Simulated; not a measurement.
# Ir: a changed input and its effect

System: Ir (Pm-3m, 1 atom in the cell).
Method of run 1: DFT, RPBE, plane waves (420 eV) with PAW, scalar-relativistic, no spin polarisation.

Text and figures count atoms from 1; the logs count them from 0 in places.

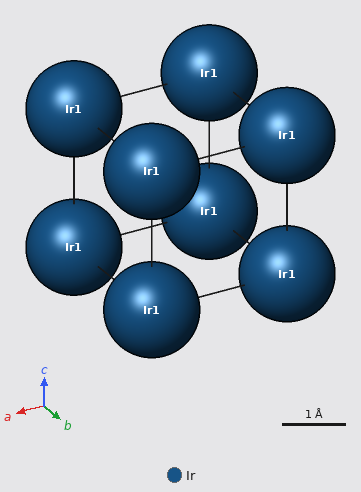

Fig. 1: The input geometry (spheres-only view of the cell of the calculation, seen at an oblique angle; atoms are numbered from 1 in the order of the input).

**The input, run 1**
```yaml
crystal:
  lattice:
    - [2.477279036, 0.0, 0.0]
    - [0.0, 2.477279036, 0.0]
    - [0.0, 0.0, 2.477279036]
  atoms:
    - { symbol: Ir, position: [0.0, 0.0, 0.0] }
hamiltonian:
  xc: rpbe
  pseudopotentials:
    kind: paw
    paw:
      Ir: "pseudopotentials/Ir.paw"
basis:
  ecutwfc: 420
  fft_grid_basis: typed
kpoints:
  mp_grid: { grid: [14, 14, 14], shift: [0, 0, 0] }
magnetization:
  spin_polarized: false
scf:
  occupations: { method: fermi_dirac, width: 0.1 }
  lower_state_search: "off"
output:
  stress: true
```

Hardware: 2 threads of an Arm (aarch64) CPU, shared host.

**Output, shortened to warnings, some set-up lines, iterations and results (run 1)**
```
Basis set: ecut = 420 eV, 305 PW (Γ)
Symmetry: 48 space group operations
k-points: 120 of 2744
Initial density: superposition of atomic densities (neutral atoms: chi_scale 0, normalization atom), corrected by the library's trained network
[...]
SCF iter   1: F=—  HF=-11947.587628 eV  |F-HF|=—  |Δ(HF+E_count)|=         —  Δρ=3.45e-3  dr2=6.72e-4  ethr=1.77e-3  ⟨swp⟩=5.0  Hψ=8270  notcnv=0
SCF iter   2: F=—  HF=-11947.587869 eV  |F-HF|=—  |Δ(HF+E_count)|=   2.40e-4  Δρ=2.10e-3  dr2=2.67e-4  ethr=3.95e-6  ⟨swp⟩=2.0  Hψ=2894  notcnv=0
SCF iter   3: F=—  HF=-11947.588165 eV  |F-HF|=—  |Δ(HF+E_count)|=   2.96e-4  Δρ=1.83e-4  dr2=2.02e-6  ethr=1.57e-6  ⟨swp⟩=2.1  Hψ=1965  notcnv=0
SCF iter   4: F=—  HF=-11947.588165 eV  |F-HF|=—  |Δ(HF+E_count)|=   5.76e-8  Δρ=6.36e-5  dr2=4.75e-7  ethr=1.19e-8  ⟨swp⟩=2.0  Hψ=2529  notcnv=0
SCF iter   5: F=-11947.588165 eV  HF=-11947.588165 eV  |F-HF|=3.29e-8  |Δ(HF+E_count)|=   3.15e-8  Δρ=1.86e-5  dr2=4.47e-8  ethr=2.79e-9  ⟨swp⟩=2.3  Hψ=2349  notcnv=0
SCF iter   6: F=-11947.588165 eV  HF=-11947.588165 eV  |F-HF|=5.98e-10  |Δ(HF+E_count)|=   1.56e-8  Δρ=3.27e-6  dr2=1.32e-9  ethr=2.63e-10  ⟨swp⟩=2.0  Hψ=4910  notcnv=0
SCF 1 converged in 6 iterations: F = -11947.588165 eV  dr2 = 1.32e-9
SCF converged after 6 iterations
Free energy (F): -11947.588165 eV
Harris-Foulkes:  -11947.588165 eV  (|F-HF|=5.98e-10)
Internal energy: -11947.548508 eV  (E = F + TS)
E sigma→0 (E₀):  -11947.568336 eV
Entropy (-TS):   -0.039657 eV (-39.657 meV/atom)
Fermi energy:    23.524020 eV
--- Per-component energies (eV) ---
  E_band       = -114.633067
  E_kinetic    = 626.386693
  E_local      = -1235.164368  (includes V_loc(G=0)·N_el)
  E_nonlocal   = 74.229034
  E_hartree    = 476.460138
  E_xc         = -268.620034
  E_vxc        = -300.569797  (∫ρ·V_xc dr)
  E_paw        = -9237.668322  (= ΣΔE_a)
  E_vpaw       = -232.436439  (= ΣTr[D̂ρ^β])
  E_aug_tail   = 0.000067  (compensation charges beyond the density's cutoff)
  E_ewald      = -2383.140195
  E_core_change = -0.031522  (= ΣΔE_core)
  E_smearing   = -0.039657  (= −TS)
  E_closure    = -0.000000  (closes the sum)
  Σ components = -11947.588165   (vs F -11947.588165, Δ=0.00e0)
--- Stress (GPa, compression-positive) ---
       39.892459       0.000000       0.000000
        0.000000      39.892459       0.000000
        0.000000       0.000000      39.892459
  P = ⅓ Tr σ = 39.8925 GPa (398.925 kbar)
```

For run 2 the input was changed thus:
```diff
-    - [2.477279036, 0.0, 0.0]
-    - [0.0, 2.477279036, 0.0]
-    - [0.0, 0.0, 2.477279036]
+    - [2.5501816382, 0.0, 0.0]
+    - [0.0, 2.5501816382, 0.0]
+    - [0.0, 0.0, 2.5501816382]
```

How does run 2 compare with run 1?

With the same functional and potentials, run 2 lies 204.4 meV per atom lower. The pressure goes from 39.89 to 9.91 GPa. The volume per atom goes from 15.20 to 16.58 Å³. The number of SCF iterations is the same. The plane waves at Γ go from 305 to 341.

**Output, shortened to warnings, some set-up lines, iterations and results (run 2)**
```
Basis set: ecut = 420 eV, 341 PW (Γ)
Symmetry: 48 space group operations
k-points: 120 of 2744
Initial density: superposition of atomic densities (neutral atoms: chi_scale 0, normalization atom), corrected by the library's trained network
[...]
SCF iter   1: F=—  HF=-11947.791477 eV  |F-HF|=—  |Δ(HF+E_count)|=         —  Δρ=2.94e-3  dr2=5.10e-4  ethr=1.77e-3  ⟨swp⟩=5.0  Hψ=8227  notcnv=0
SCF iter   2: F=—  HF=-11947.792181 eV  |F-HF|=—  |Δ(HF+E_count)|=   7.04e-4  Δρ=1.67e-3  dr2=1.76e-4  ethr=3.00e-6  ⟨swp⟩=2.0  Hψ=2935  notcnv=0
SCF iter   3: F=—  HF=-11947.792582 eV  |F-HF|=—  |Δ(HF+E_count)|=   4.01e-4  Δρ=1.99e-4  dr2=4.19e-6  ethr=1.03e-6  ⟨swp⟩=2.1  Hψ=1969  notcnv=0
SCF iter   4: F=—  HF=-11947.792584 eV  |F-HF|=—  |Δ(HF+E_count)|=   2.34e-6  Δρ=6.69e-5  dr2=6.27e-7  ethr=2.46e-8  ⟨swp⟩=2.2  Hψ=2253  notcnv=0
SCF iter   5: F=-11947.792584 eV  HF=-11947.792584 eV  |F-HF|=6.39e-9  |Δ(HF+E_count)|=   1.03e-7  Δρ=1.24e-5  dr2=8.00e-9  ethr=3.69e-9  ⟨swp⟩=2.6  Hψ=2348  notcnv=0
SCF iter   6: F=-11947.792584 eV  HF=-11947.792584 eV  |F-HF|=7.28e-11  |Δ(HF+E_count)|=   8.09e-9  Δρ=1.85e-6  dr2=1.92e-10  ethr=4.71e-11  ⟨swp⟩=1.9  Hψ=4687  notcnv=0
SCF 1 converged in 6 iterations: F = -11947.792584 eV  dr2 = 1.92e-10
SCF converged after 6 iterations
Free energy (F): -11947.792584 eV
Harris-Foulkes:  -11947.792584 eV  (|F-HF|=7.28e-11)
Internal energy: -11947.746932 eV  (E = F + TS)
E sigma→0 (E₀):  -11947.769758 eV
Entropy (-TS):   -0.045652 eV (-45.652 meV/atom)
Fermi energy:    21.031426 eV
--- Per-component energies (eV) ---
  E_band       = -151.485556
  E_kinetic    = 622.669249
  E_local      = -1331.880961  (includes V_loc(G=0)·N_el)
  E_nonlocal   = 73.731224
  E_hartree    = 507.288694
  E_xc         = -267.293014
  E_vxc        = -298.732619  (∫ρ·V_xc dr)
  E_paw        = -9237.217829  (= ΣΔE_a)
  E_vpaw       = -231.850238  (= ΣTr[D̂ρ^β])
  E_aug_tail   = 0.000070  (compensation charges beyond the density's cutoff)
  E_ewald      = -2315.012843
  E_core_change = -0.031522  (= ΣΔE_core)
  E_smearing   = -0.045652  (= −TS)
  E_closure    = -0.000000  (closes the sum)
  Σ components = -11947.792584   (vs F -11947.792584, Δ=0.00e0)
--- Stress (GPa, compression-positive) ---
        9.905278       0.000000       0.000000
        0.000000       9.905278       0.000000
        0.000000       0.000000       9.905278
  P = ⅓ Tr σ = 9.9053 GPa (99.053 kbar)
```

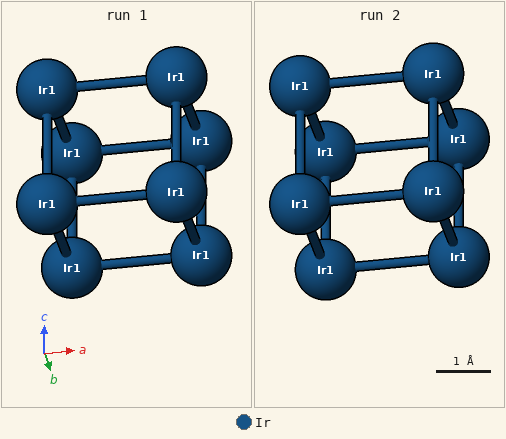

Fig. 2: The two input geometries at one scale (ball-and-stick view of the cell of the calculation, seen at an oblique angle). No atom moves by more than 0.005 Å relative to the cell. Cell: a = b = c 2.477 → 2.550 Å (+2.9 %). Volume +9.1 %. Among the contacts that change: Ir1–Ir1 2.477 → 2.550 Å.

**The two runs side by side**

| quantity | run 1 | run 2 |
| --- | --- | --- |
| outcome | converged | converged |
| free energy per atom (eV) | −11947.5882 | −11947.7926 |
| energy per atom, smearing taken to zero (eV) | −11947.5683 | −11947.7698 |
| pressure (GPa) | 39.89 | 9.91 |
| volume per atom (Å³) | 15.20 | 16.58 |
| SCF iterations | 6 | 6 |
| irreducible k-points | 120 | 120 |
| plane waves at Γ | 305 | 341 |
| wall time (shared host) | 0.78 s | 0.79 s |

For both runs: Spin–orbit coupling is left out, which matters for Ir. For run 1: The cell is under a pressure of 40 GPa at this level, so it is not at its volume of zero pressure. For run 2: The cell is under a pressure of 9.9 GPa at this level, so it is not at its volume of zero pressure.
